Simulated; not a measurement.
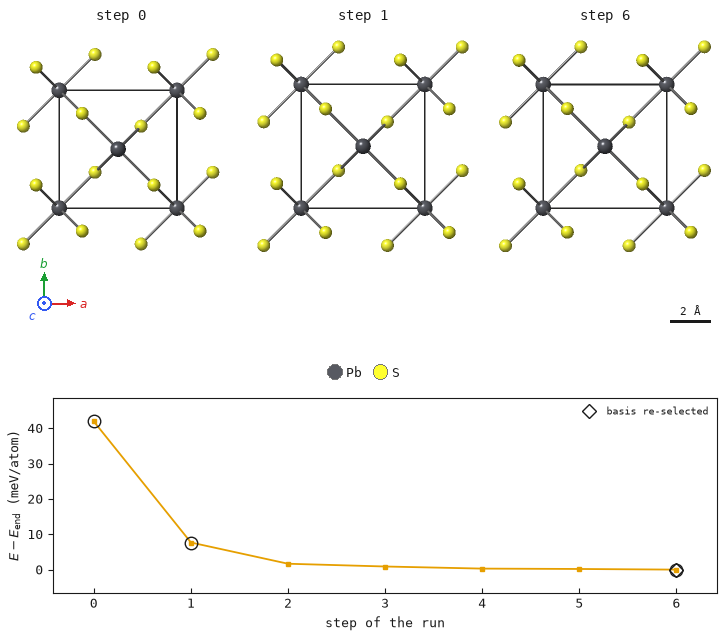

Frames of a relaxation of crystalline PbS₂ (built on the MgH2-136 type type), marked on the history of the run. The picture is a ball-and-stick view of the cell of the calculation, seen along the c axis.

These are results of DFT, PBEsol, plane waves, PAW, not measurements.

Input file:
```yaml
crystal:
  lattice:
    - [5.97842171, 0.0, 0.0]
    - [0.0, 5.97842171, 0.0]
    - [0.0, 0.0, 3.99639738]
  atoms:
    - { symbol: Pb, position: [0.5, 0.5, 0.5] }
    - { symbol: Pb, position: [0.0, 0.0, 0.0] }
    - { symbol: S, position: [0.695572, 0.695572, 0.0] }
    - { symbol: S, position: [0.804428, 0.195572, 0.5] }
    - { symbol: S, position: [0.304428, 0.304428, 0.0] }
    - { symbol: S, position: [0.195572, 0.804428, 0.5] }
kpoints:
  mp_grid: { grid: [4, 4, 6] }
hamiltonian:
  xc: pbesol
scf:
  occupations: { method: fermi_dirac, width: 0.03 }
relax:
  f_tol: 0.01
  cell: {}
  max_steps: 120
```

Command:
```bash
dft run input.yaml --threads 2 --pin off --max-ram 20275MiB --backend cpu --events-out ev --progress --plain --runs-dir out
```

> Describe the path.

After 5 accepted moves (6 points after the start) the energy has fallen by 41.9 meV per atom. Largest force component: 0.043 eV/Å at the start, 0.0013 eV/Å at the end. The pressure goes from 6.15 to 0.00 GPa. The SCF was repeated once at an unchanged geometry on a basis and grid sized afresh for the cell, which shifted the energy by 0.2 meV per atom at most. No atom moves by more than 0.005 Å relative to the cell. Cell: a = b 5.978 → 6.274 Å (+4.9 %), c 3.996 → 3.989 Å (−0.2 %). Volume +9.9 %. Among the contacts that change: Pb1–S4 2.574 → 2.704 Å, Pb1–S3 2.594 → 2.642 Å. Bond angles that change, for instance: S3–Pb1–S5 79.2° → 81.9°, S3–Pb1–S3 100.8° → 98.1°, Pb1–S3–Pb1 100.8° → 98.1°. The space group stays P4_2/mnm (No. 136). Energy changes below include the shifts from bases selected anew. From step 0 to 1: S atoms move most (0.02 Å), volume +13.2 %, energy −34.2 meV per atom. From step 1 to 6: S atoms move most (0.02 Å), volume −2.9 %, energy −7.7 meV per atom.

```csv
step,"E − E(0), meV/atom","largest force component, eV/Å","pressure, GPa","volume, Å³/atom",note
0,0.00,0.0434,6.15,23.806,
1,-34.22,0.1464,-1.78,26.942,
2,-40.22,0.0352,-0.36,26.225,
3,-41.01,0.0391,0.15,26.014,
4,-41.60,0.0185,0.07,26.105,
5,-41.71,0.0013,0.00,26.172,
6,-41.89,0.0013,0.00,26.172,"same geometry, new basis"
```

The PBEsol relaxation behind this (6 atoms in its input) took 13 s of wall time on 2 threads of AMD EPYC 7R13 (Zen 3), with a peak memory of 0.67 GiB. The host was shared, so the time is rough. The program was a development build.
